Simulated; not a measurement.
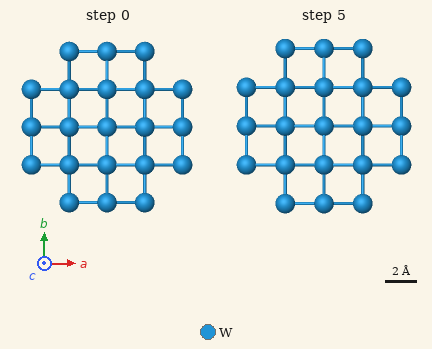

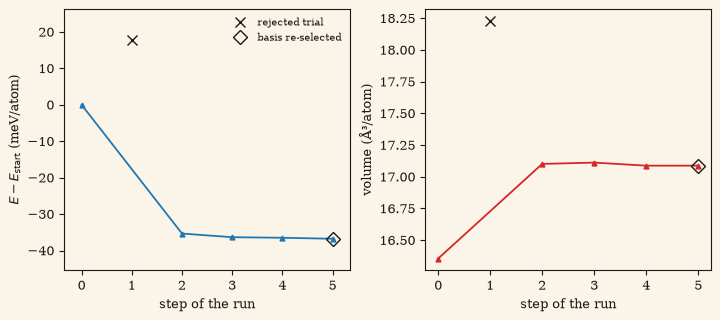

First and last geometry of a relaxation of solid W (built on the beta-tin_141 type) (coarse preliminary run), with the history of the run. Style: ball-and-stick. Shown: the conventional cell (2 times the calculation's cell), along the c axis. Lengths and directions refer to the drawn axes.

Case: beta-tin type (I4_1/amd, No. 141).

All numbers below come from DFT PBEsol, scalar-relativistic, plane waves, PAW.

Input file:
```yaml
crystal:
  lattice:
    - [-2.4656804795, 2.4656804795, 1.3450742167]
    - [2.4656804795, -2.4656804795, 1.3450742167]
    - [2.4656804795, 2.4656804795, -1.3450742167]
  atoms:
    - { symbol: W, position: [0.0, 0.0, 0.0] }
    - { symbol: W, position: [0.75, 0.25, 0.5] }
basis:
  ecutwfc: 420
kpoints:
  mp_grid: { grid: [8, 8, 8] }
hamiltonian:
  xc: pbesol
scf:
  occupations: { method: gaussian, width: 0.1 }
  lower_state_search: "off"
output:
  forces: true
  stress: true
  eigenvalues: true
relax:
  adjacent_minimum: "off"
  f_tol: 0.04
  max_steps: 70
  cell: { stress_tol: 0.4 }
```

### Read the history and describe the run.

It converged. The energy falls by 36.8 meV per atom in 3 accepted moves (5 points after the start). All forces vanish by symmetry, so only the cell relaxes. Pressure: 11.71 GPa at the start and 0.00 GPa at the end. The line search rejected the trial step at point 1 of the run, counted from 0. The SCF was repeated once at an unchanged geometry on a basis and grid sized afresh for the cell, which shifted the energy by 0.3 meV per atom at most. The atoms keep their places relative to the cell (all moves are under 0.005 Å). The volume changes by +4.5 %, with a = b 4.931 → 5.061 Å (+2.6 %), c 2.690 → 2.669 Å (−0.8 %). Among the contacts that change: W1–W2 2.556 → 2.617 Å, W1–W2 (another image) 3.186 → 3.226 Å, W1–W1 2.690 → 2.669 Å. The space group stays I4_1/amd (No. 141).

Cost: the PBEsol cell relaxation behind this (2 atoms in its input) took 11 s of wall time on one thread (processor not recorded). The program was a development build.
